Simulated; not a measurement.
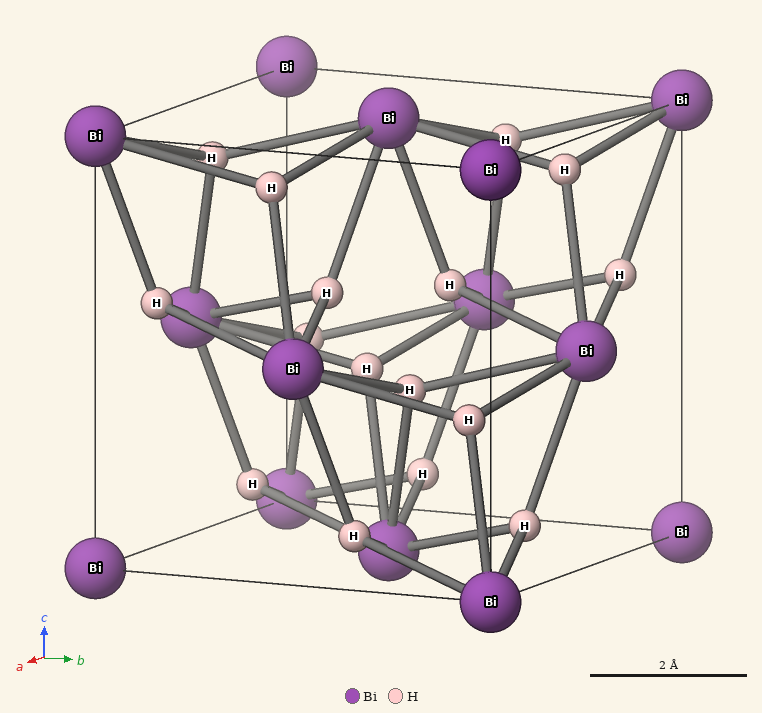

A ball-and-stick rendering, viewed slightly off an axis. Thin lines show the conventional unit cell, with boundary atoms drawn in all their periodic places. Cell: a = 5.64 Å, b = 5.64 Å, c = 5.64 Å, α = 90.00°, β = 90.00°, γ = 90.00°.

The structure was taken from a random cell made by a generator, so it need not be a real form of the compound. Earlier steps of the study may have refined or changed the cell and positions. It went into a calculation with the program.

What structure is drawn here?

The structure is one of BiH4. Its lattice is face-centred cubic, its space group F-43m (No. 216). Counting shared atoms by their share gives 4 Bi, 16 H, or 20 atoms. Taking every contact within bonding distance, one finds Bi 12 and H 3.

Setup: unnamed code, DFT PBE, scalar-relativistic, plane waves, PAW; plane waves to 420 eV, k-points about 0.16 Å⁻¹ apart, Gaussian smearing of 0.1 eV, no spin polarisation.

Classify it as metallic or gapped, with the value.

No gap: in this calculation bands cross the Fermi level.

List the Bader charges.

Bi +0.81 e; H -0.20 e.

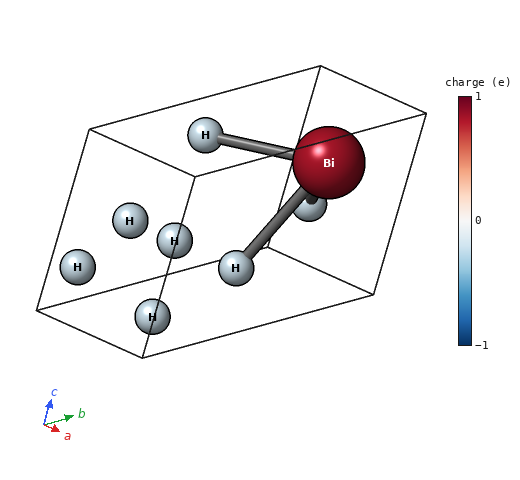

The atoms coloured by those charges. The run's cell of 5 atoms is drawn, so axes and origin can differ from the first picture.

Is the structure relaxed at this level of theory?

Yes. The largest force is 0.01 eV/Å. The pressure is 0.0 GPa, close to zero.

The PBE single point behind this (5 atoms in its input) took 37 s on one thread of Arm Neoverse V1, with a peak memory of 0.35 GiB. The command was `dft run input.yaml --threads 1 --pin off --max-ram 2048MiB --backend cpu --events-out ev --progress --plain --runs-dir out`. The host was shared with other jobs. The program was a development build.
